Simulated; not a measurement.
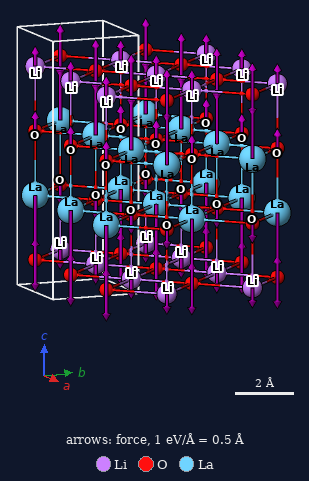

Starting geometry of a crystal of LiLaO2 (a generated structure, set up in P4/nmm) with the computed forces as purple arrows. A ball-and-stick model of the cell of the calculation, repeated 3 × 2 × 1 with one cell outlined, seen slightly off an axis.

These are results of an electronic-structure code, DFT, PBEsol, plane waves, PAW, not measurements.

The input:
```yaml
crystal:
  lattice:
    - [3.2064888364, 0.0, 0.0]
    - [0.0, 3.2064888364, 0.0]
    - [0.0, 0.0, 9.06932]
  atoms:
    - { symbol: Li, position: [0.5, 0.0, 0.875] }
    - { symbol: O, position: [0.5, 0.0, 0.125] }
    - { symbol: Li, position: [0.0, 0.5, 0.125] }
    - { symbol: O, position: [0.0, 0.5, 0.375] }
    - { symbol: La, position: [0.5, 0.0, 0.375] }
    - { symbol: O, position: [0.5, 0.0, 0.625] }
    - { symbol: La, position: [0.0, 0.5, 0.625] }
    - { symbol: O, position: [0.0, 0.5, 0.875] }
kpoints:
  mp_grid: { grid: [6, 6, 2] }
hamiltonian:
  xc: pbesol
scf:
  occupations: { method: fermi_dirac, width: 0.03 }
relax:
  f_tol: 0.01
  cell: {}
  max_steps: 120
output:
  write_density: true
  write_potential: true
  elf: true
  volumetric_format: npy
```

Run as
```bash
dft run input.yaml --threads 4 --pin off --max-ram 4608MiB --backend cpu --events-out ev --progress --plain --runs-dir out
```

> What follows when this structure is relaxed?

It isn't relaxed: the largest force vector, on La atoms, is 6.81 eV/Å. The final displacements follow the starting forces only in part (cosine between the two patterns 0.65). After 13 accepted moves (15 points after the start) the energy has fallen by 5.853 eV per cell of the calculation. Largest force component: 6.8 eV/Å at the start, 0.0031 eV/Å at the end. Pressure: 38.70 GPa at the start and 0.03 GPa at the end. The SCF was repeated twice at an unchanged geometry on a basis and grid sized afresh for the cell, which shifted the energy by 0.185 eV per cell of the calculation at most. The largest moves relative to the cell, 0.52 Å, are those of Li1 and Li3. Li1 goes along +c. By element the largest moves are Li 0.52 Å, La 0.36 Å, O 0.09 Å. The drawn cell changes as follows: a = b 3.206 → 3.470 Å (+8.2 %), c 9.069 → 9.683 Å (+6.8 %); the volume changes by +25.0 %. Near-neighbour distances that change, for instance: La5–La7 3.206 → 3.990 Å, Li1–O6 2.267 → 3.033 Å, La5–O6 2.267 → 2.695 Å, Li1–O2 2.267 → 1.853 Å. Bonds break: Li1–O6 (2.27 → 3.03 Å), Li3–O4 (2.27 → 3.03 Å). Among the angles between lasting bonds that change: La7–O6–La7 180.0° → 159.1°, O6–La7–O6 180.0° → 159.1°, La5–O6–La7 90.0° → 100.4°. The space group stays P4/nmm (No. 129). Cost: 25 s on 4 threads of Arm Neoverse V1, with other jobs on the host, peak memory 0.5 GiB.
